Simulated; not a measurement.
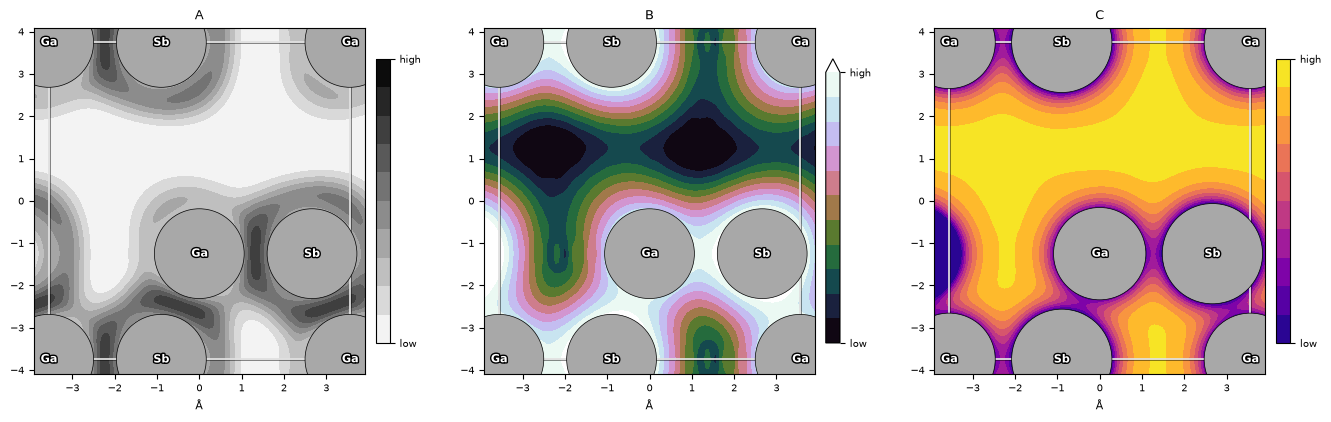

GaSb: 3 fields on the (110) plane of the conventional cell, with unlabelled colour scales. Grey discs cover the atomic cores.

Space group P6₃mc; started from the wurtzite prototype, which need not be the ambient phase.

Theory: DFT, HSE06, plane waves, PAW.

```cif
data_structure
_symmetry_space_group_name_H-M 'P 1'
_symmetry_Int_Tables_number 1
_cell_length_a 4.3236
_cell_length_b 4.3236
_cell_length_c 7.1200
_cell_angle_alpha 90.000
_cell_angle_beta 90.000
_cell_angle_gamma 120.000
_cell_volume 115.27
loop_
_atom_site_label
_atom_site_type_symbol
_atom_site_fract_x
_atom_site_fract_y
_atom_site_fract_z
_atom_site_occupancy
Ga1 Ga 0.33333 0.66667 0.00045 1
Ga2 Ga 0.66667 0.33333 0.50045 1
Sb1 Sb 0.33333 0.66667 0.37455 1
Sb2 Sb 0.66667 0.33333 0.87455 1
```

### Which field does each panel show? The fields are: electron localisation function, electrostatic potential energy of an electron and valence pseudo-density.

Panel A: electron localisation function. Panel B: valence pseudo-density. Panel C: electrostatic potential energy of an electron (low next to the atoms, rising into the space between them). From the grid: Ga–Sb (2.65 Å): ρ is about 0.43 e/Å³ halfway; the ELF peaks at about 0.75 between the atoms; a covalent bond.

Run time: the HSE06 single point behind this (4 atoms in its input) took 63 s of wall time on one NVIDIA H100 GPU, with 2 threads of AMD EPYC 7R13 (Zen 3). The host was shared with other jobs. The program was a development build.
